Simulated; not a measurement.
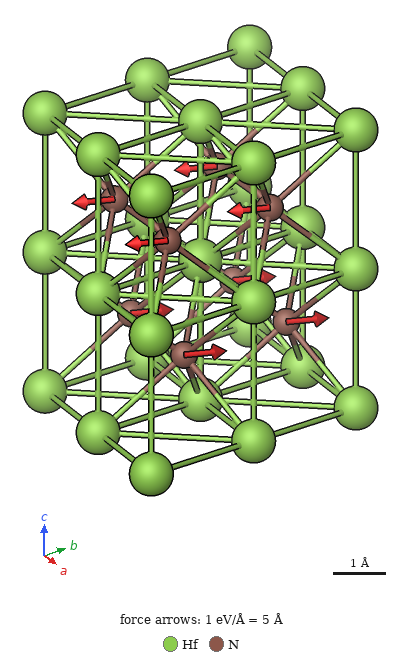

A changed version of a crystal of HfN (built on the NiAs type), with the computed forces as red arrows. Besides, the cell is strained by −2.0 % along [1 2 0] and none across it (volume −2.0 %). The picture is a ball-and-stick view of the cell of the calculation, repeated 2 × 2 × 1 with one cell outlined, seen slightly off an axis.

Computed with an electronic-structure code, DFT PBEsol, scalar-relativistic, plane waves, PAW. (plane-wave cutoff 420 eV; k-point mesh 10 × 10 × 8; occupations gaussian; smearing width 0.05 eV; no spin polarisation)

> Describe the distortion and the response.

The atoms keep their fractional coordinates. No relaxation follows. Among the bonded contacts that change: Hf–Hf 3.124 → 3.077 to 3.124 Å, Hf–N 2.285 → 2.257 to 2.278 Å. The space group (tolerance 0.01 Å) goes from P6_3/mmc (No. 194) to Cmcm (No. 63). The energy rises by 7.5 meV per atom. Pressure: 0.0 GPa before, 5.3 GPa after. The principal stresses (compression positive) are 10.3 GPa along [1 2 0], 3.4 GPa along c, 2.1 GPa along a. The largest forces, 0.18 eV/Å, act on 2 N atoms of the calculation's cell.

Wall times with 4 atoms in the input: PBEsol single point, 5.6 s; PBEsol cell relaxation, 43 s. They ran on 4 threads (processor not recorded). The times give a sense of scale, and aren't a controlled comparison. The program was a development build.
